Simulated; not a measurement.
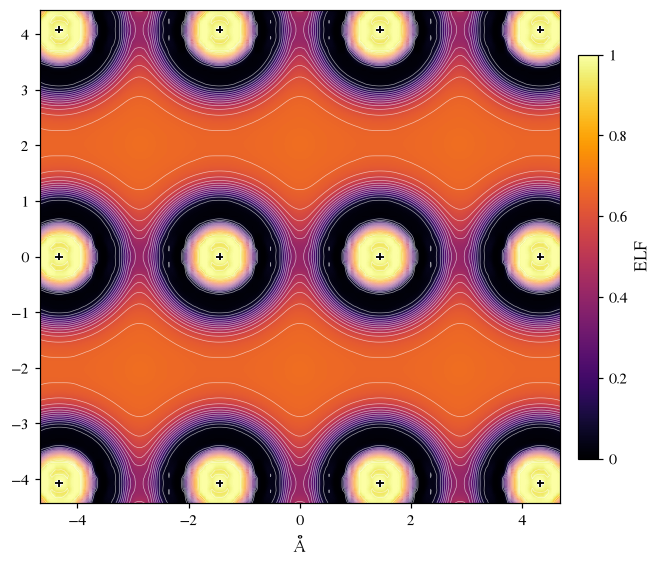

The electron localisation function on a plane through atoms (crosses mark nuclei in the plane).

Computed with DFT, revPBE, plane waves (420 eV) with PAW, scalar-relativistic.

Candidates:
A. Li, a = 2.88 Å, b = 2.88 Å, c = 2.88 Å, α = 90.00°, β = 90.00°, γ = 90.00°. Space group Pm-3m; set up as Li, simple cubic; a generated structure, not necessarily the stable one; changed on purpose from its base cell (volume × 1.12); computed without spin polarisation.
B. Cr, a = 3.64 Å, b = 3.64 Å, c = 3.64 Å, α = 90.00°, β = 90.00°, γ = 90.00°. Space group Fm-3m; set up as Cr, fcc; a generated structure, not necessarily the stable one; a base cell at its own volume; computed without spin polarisation.

### Which candidate gave the map?

Candidate A: Li on the (110) plane of the conventional cell, which holds Li. Li–Li (2.88 Å): the ELF is about 0.40 at the midpoint.

Of two timed runs behind this (revPBE equation of state), the shorter needed 0.67 s of wall time and the longer 0.87 s, on 2 threads (processor not recorded). The program was a development build.
